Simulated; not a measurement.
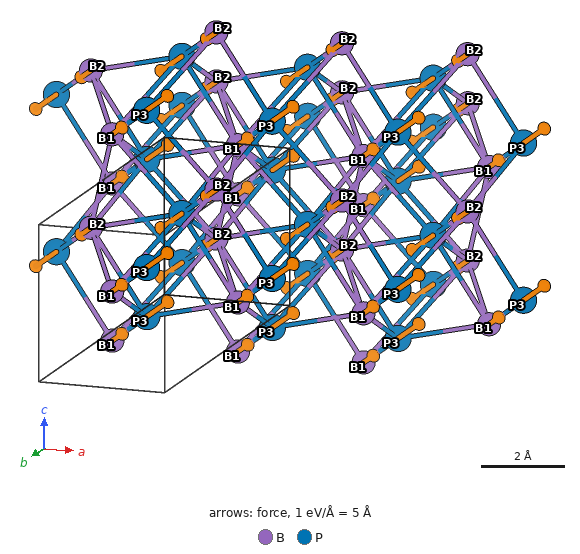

Starting geometry of solid BP (a generated structure, set up in Cmcm) (coarse preliminary run) with the computed forces as orange arrows. A ball-and-stick model of the conventional cell (2 times the calculation's cell), repeated 3 × 1 × 2 with one cell outlined, seen from a free direction. Lengths and directions refer to the drawn axes.

The calculation used DFT PBE, scalar-relativistic, plane waves, PAW.

The input:
```yaml
crystal:
  lattice:
    - [1.62228169, -4.58112202, 0.0]
    - [1.62228169, 4.58112202, 0.0]
    - [0.0, 0.0, 3.94975203]
  atoms:
    - { symbol: B, position: [0.58499999, 0.41500001, 0.25] }
    - { symbol: B, position: [0.41500001, 0.58499999, 0.75] }
    - { symbol: P, position: [0.86000001, 0.13999999, 0.25] }
    - { symbol: P, position: [0.13999999, 0.86000001, 0.75] }
basis:
  ecutwfc: 420
kpoints:
  mp_grid: { grid: [6, 6, 4] }
hamiltonian:
  xc: pbe
scf:
  occupations: { method: gaussian, width: 0.1 }
  lower_state_search: "off"
output:
  forces: true
  stress: true
  eigenvalues: true
relax:
  adjacent_minimum: "off"
  f_tol: 0.04
  max_steps: 70
  cell: { stress_tol: 0.4 }
```

Run as
```bash
dft run input.yaml --threads 1 --pin off --max-ram 2048MiB --backend cpu --events-out ev --progress --plain --runs-dir out
```

Q: What follows when this structure is relaxed?

A: It isn't relaxed: the largest force vector, on P atoms, is 0.36 eV/Å. The final displacements follow the starting forces only in part (cosine between the two patterns 0.41). The largest moves relative to the cell, 0.88 Å, are those of B1 and B2. B1 goes along −b. By element the largest moves are B 0.88 Å, P 0.07 Å. The volume changes by −16.7 %, with a 3.245 → 2.958 Å (−8.8 %), b 9.162 → 10.727 Å (+17.1 %), c 3.950 → 3.083 Å (−21.9 %). Among the contacts that change: B1–B2 2.515 → 3.901 Å, B1–P3 2.623 → 3.675 Å, B1–P3 (another image) 2.520 → 1.999 Å, B1–P4 2.605 → 2.147 Å. The space group stays Cmcm (No. 63). The energy falls by 970 meV per atom in 14 accepted moves (16 points after the start). Largest force component: 0.36 eV/Å at the start, 0.018 eV/Å at the end. The pressure goes from −24.05 to −0.04 GPa. The SCF was repeated twice at an unchanged geometry on a basis and grid sized afresh for the cell, which shifted the energy by 2.7 meV per atom at most.

Limits of the set-up: the k-point mesh may be coarse for a cell with partly filled bands.

The PBE cell relaxation behind this (4 atoms in its input) needed 40 s of wall time on one thread of Intel Xeon Platinum 8259CL (Skylake/Cascade Lake), with a peak memory of 0.41 GiB. The host was shared with other jobs. The program was a development build.
